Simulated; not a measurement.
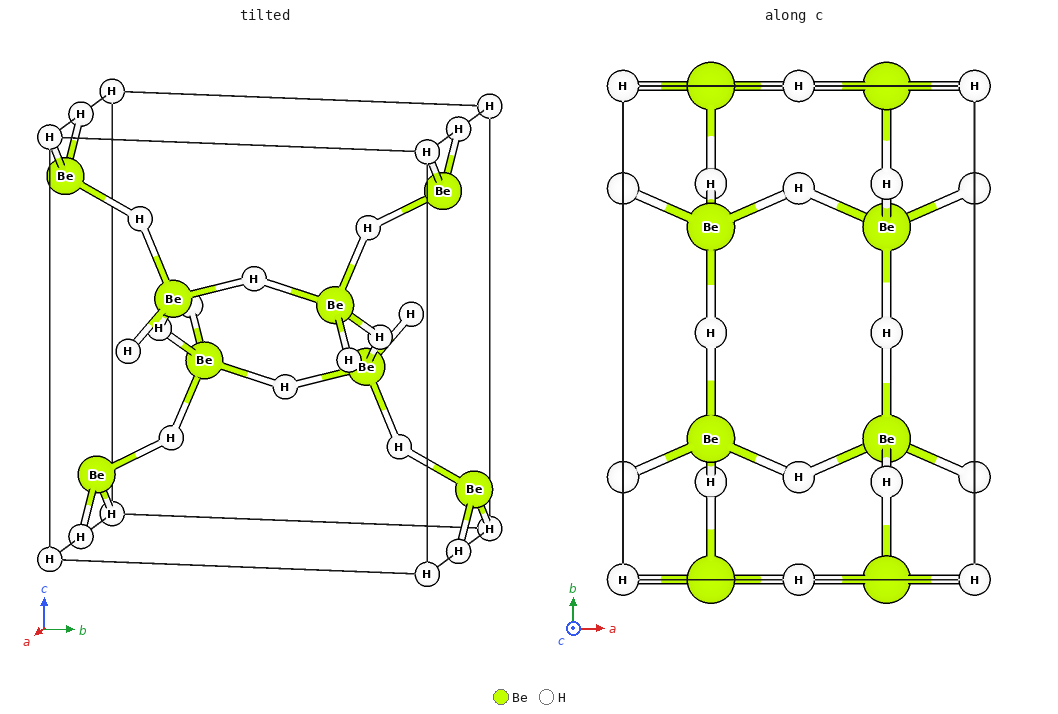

A ball-and-stick rendering, viewed slightly off an axis and along the c axis. The box is the conventional unit cell; atoms on or close to its faces, edges and corners are drawn wherever they repeat.

BeH2, space group Pmma (No. 51), a = 4.514 Å, b = 6.338 Å, c = 7.010 Å, α = 90.00°, β = 90.00°, γ = 90.00°. The cell started as a structure type filled with these elements by a generator (whether the compound takes this form wasn't checked). Earlier steps of the study may have refined or changed the cell and positions. It went into a calculation with the program.

This one geometry was computed with an electronic-structure code (DFT, plane waves, PAW) at three levels of theory: LDA, PBE and r2SCAN.

> How does the band gap change with the level of theory?

LDA: a gap of 5.49 eV, indirect; PBE: a gap of 5.81 eV, indirect; r2SCAN: a gap of 6.28 eV, indirect.

> Collect the results in a table.

| level | cutoff (eV) | k-mesh of the run's cell | gap (eV) | pressure (GPa) |
| --- | --- | --- | --- | --- |
| LDA | 420 | 6×4×4 | 5.49 | -1.4 |
| PBE | 420 | 6×4×4 | 5.81 | 0.0 |
| r2SCAN | 500 | 6×4×4 | 6.28 | -0.5 |

Gaps are taken on the k-mesh, the band path or extra points of each run.

Wall times with 18 atoms in the input: PBE single point, 55 s; LDA single point, 61 s; r2SCAN single point, 2 min. They ran on one thread of Intel Xeon Platinum 8488C (Sapphire Rapids). This isn't a like-for-like benchmark. The hosts were shared, and the program was a development build.
